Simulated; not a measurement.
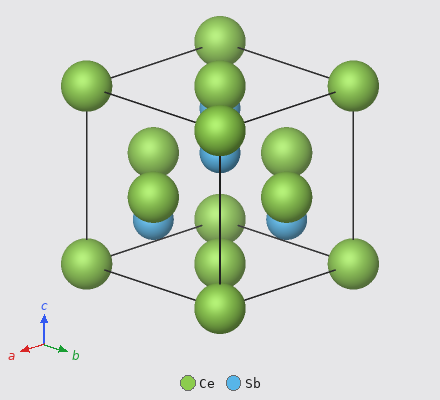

CeSb (F-43m, No. 216): a calculation's starting geometry; the starting structure was generated, so it need not be a known form of this composition.

```cif
data_structure
_symmetry_space_group_name_H-M 'F-43m'
_symmetry_Int_Tables_number 216
_cell_length_a 7.0751
_cell_length_b 7.0751
_cell_length_c 7.0751
_cell_angle_alpha 90.000
_cell_angle_beta 90.000
_cell_angle_gamma 90.000
_cell_volume 354.15
loop_
_atom_site_label
_atom_site_type_symbol
_atom_site_symmetry_multiplicity
_atom_site_Wyckoff_symbol
_atom_site_fract_x
_atom_site_fract_y
_atom_site_fract_z
_atom_site_occupancy
Ce1 Ce 4 a 0.00000 0.00000 0.00000 1
Sb1 Sb 4 d 0.25000 0.25000 0.75000 1
```

Question: What will a dark-field STEM-like image along [221] show? Simulated incoherent Z contrast: every atom adds Z^1.6 spread by a probe of 0.50 Å full width; channelling and multiple scattering are left out. The probe carries 25 % of its weight in a tail 2.5 times as wide.

Answer: The columns repeat on a centred rectangular net of 1.67 × 5.00 Å (plane group c2mm). The brightest columns hold 1 Ce per repeat; in falling brightness follow 1 Sb (about 80 %). Brightness is counted from the darkest point of the image. The closest visible columns (Sb and Ce) are 0.83 Å apart in projection. Along the beam the structure repeats every 21.23 Å.

| column | atoms along the beam per repeat | peak brightness |
| --- | --- | --- |
| Ce | 1 Ce | 100 % |
| Sb | 1 Sb | 80 % |

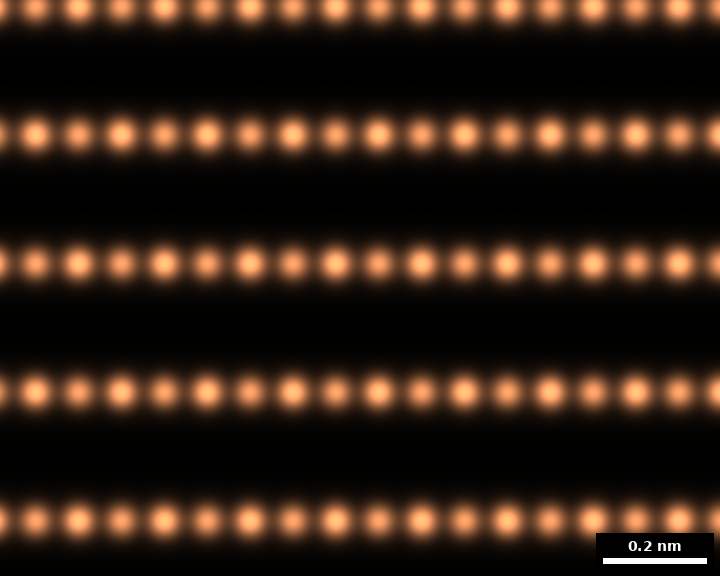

The simulated image.

Timing: the calculation behind this (2 atoms in its input, 3 SCF iterations) needed 31 s (wall time) on 4 threads (processor not recorded). The program was a development build.
